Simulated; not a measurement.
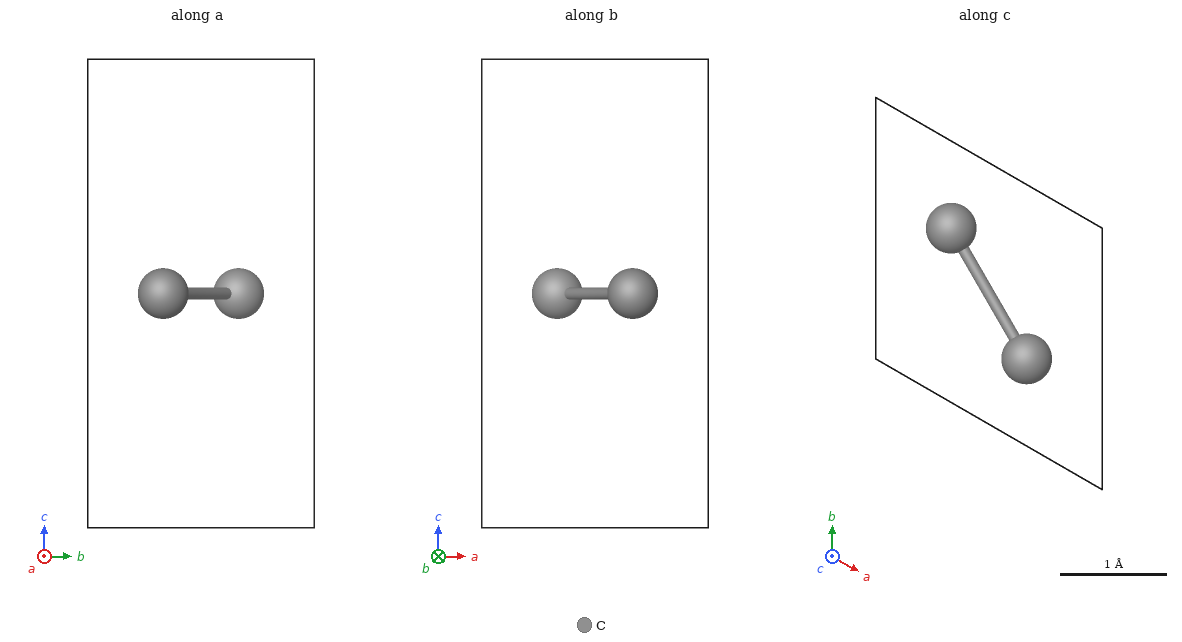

This ball-and-stick model is shown along the a axis, along the b axis and along the c axis. The wireframe shows the conventional unit cell.

Lattice parameters: a = 2.4665 Å, b = 2.4665 Å, c = 4.4227 Å, α = 90.000°, β = 90.000°, γ = 120.000°.

Express the structure as a CIF in P1 with every atom of the cell.

Answer.
```cif
data_structure
_symmetry_space_group_name_H-M 'P 1'
_symmetry_Int_Tables_number 1
_cell_length_a 2.4665
_cell_length_b 2.4665
_cell_length_c 4.4227
_cell_angle_alpha 90.000
_cell_angle_beta 90.000
_cell_angle_gamma 120.000
_cell_volume 23.30
loop_
_atom_site_label
_atom_site_type_symbol
_atom_site_fract_x
_atom_site_fract_y
_atom_site_fract_z
_atom_site_occupancy
C1 C 0.6667 0.3333 0.5000 1
C2 C 0.3333 0.6667 0.5000 1
```

The structure comes from a random cell made by a generator, so it need not be a real form of the element. Earlier steps of the study, as a rule a relaxation of our own, may have changed the cell and positions, so they can lie some per cent off the listed ones. It went into a calculation with the program.

Time and hardware: a run of the PBE single point behind this (8 atoms in its input) needed 6.6 s of wall time on one thread of Arm Neoverse V2, with a peak memory of 0.36 GiB. The host was shared, so the time is rough. The program was a development build.
